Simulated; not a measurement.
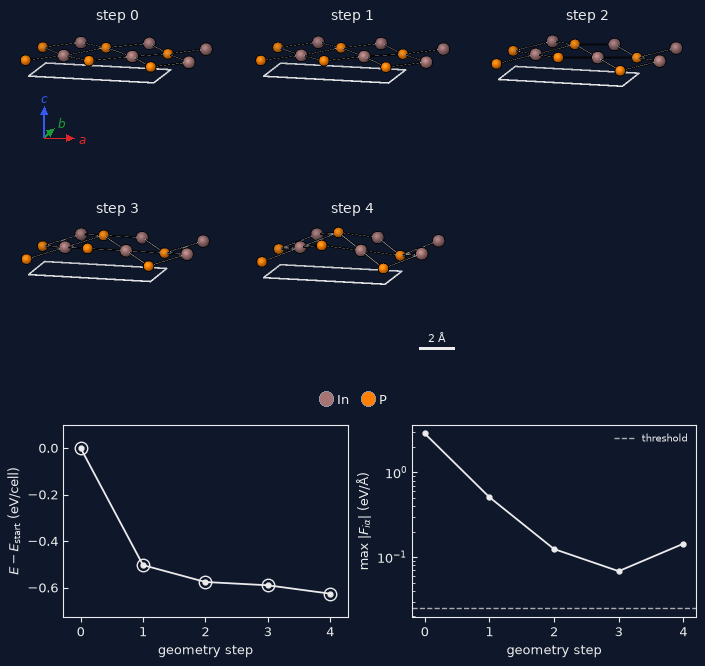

Frames of a relaxation of a free-standing layer of InP (a generated structure, set up in P1) (coarse preliminary run), marked on the history of the run. The picture is a ball-and-stick view of the cell of the calculation, outlined in the plane, without the vacuum, seen slightly off an axis.

Level of theory: DFT PBE, scalar-relativistic, plane waves, PAW. Settings: plane-wave cutoff 420 eV; k-point mesh 4 × 6 × 1; occupations gaussian; smearing width 0.2 eV; no spin polarisation; cell and atoms relaxed; force threshold 0.025 eV/Å; at most 60 steps.

> Describe the path.

The run failed before the relaxation converged. The largest moves relative to the cell and the layer's centre, 0.51 Å, are those of P atoms. Largest moves by element: P 0.51 Å, In 0.24 Å. In the plane the drawn cell goes a 7.433 → 7.217 Å (−2.9 %), b 3.742 → 3.699 Å (−1.2 %). Near-neighbour distances that change, for instance: In–P 2.290 → 2.572 Å, In–P 2.812 → 2.573 Å, In–P 2.795 → 2.597 Å, In–P 2.598 → 2.742 Å. Bond angles that change, for instance: In–P–In 175.9° → 153.5°, In–P–In 174.9° → 153.4°, In–P–In 175.2° → 153.8°. Over 4 geometry steps the energy falls by 0.626 eV per cell of the calculation. Largest force component: 2.9 eV/Å at the start, 0.14 eV/Å at the end. The run took 110 s on 1 thread of Intel(R) Xeon(R) Processor @ 2.70GHz (shared host), peak memory 0.69 GiB. From step 0 to 1: an In atom moves most (0.19 Å), energy −0.503 eV per cell of the calculation. From step 1 to 2: P atoms move most (0.20 Å), energy −72.4 meV per cell of the calculation. From step 2 to 3: a P atom moves most (0.13 Å), energy −14.1 meV per cell of the calculation. From step 3 to 4: P atoms move most (0.20 Å), energy −36.1 meV per cell of the calculation.

```json
{"step": "0", "E − E(0), meV/atom": "0.00", "largest force component, eV/Å": "2.8843"}
{"step": "1", "E − E(0), meV/atom": "-125.79", "largest force component, eV/Å": "0.5112"}
{"step": "2", "E − E(0), meV/atom": "-143.90", "largest force component, eV/Å": "0.1249"}
{"step": "3", "E − E(0), meV/atom": "-147.44", "largest force component, eV/Å": "0.0684"}
{"step": "4", "E − E(0), meV/atom": "-156.46", "largest force component, eV/Å": "0.1442"}
```
